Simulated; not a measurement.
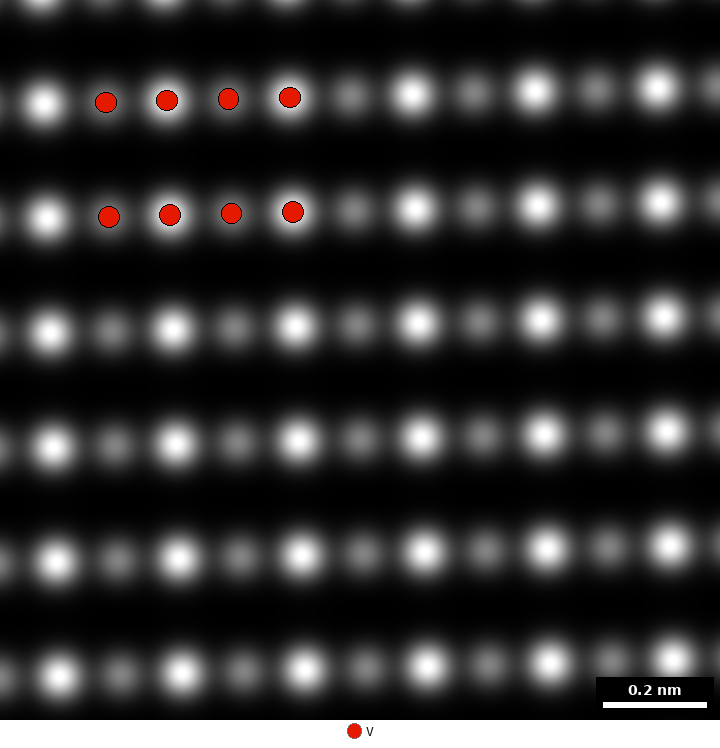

HAADF-like image of V (P6/mmm, No. 191) along [210]. The image is simulated as a sum over atoms of Z^1.7, blurred by a 0.72 Å probe (no channelling). The probe carries 25 % of its weight in a tail 2.5 times as wide. Atomic positions: the geometry relaxed with DFT, PBE, plane waves (420 eV) with PAW, scalar-relativistic; the starting structure was generated, so it need not be a known form of this composition.

Coloured dots in one corner mark the columns of the model.

> What can be read from this image?

The columns repeat on a rectangular net of 2.23 × 2.39 Å (plane group p2mm). The brightest columns hold 2 V per repeat; in falling brightness follow 1 V (about 50 %). Brightness is counted from the darkest point of the image. The closest visible columns (V and V) are 1.19 Å apart in projection. Along the beam the structure repeats every 7.71 Å (by the cell; the image doesn't show it).

```csv
column,atoms along the beam per repeat,peak brightness
V,2 V,100 %
V,1 V,50 %
```

Timing: a run of the PBE relaxation behind this (3 atoms in its input) took 33 s of wall time on 2 threads of Intel Xeon 6975P-C (Granite Rapids), with a peak memory of 0.44 GiB. The host was shared, and the program was a development build.
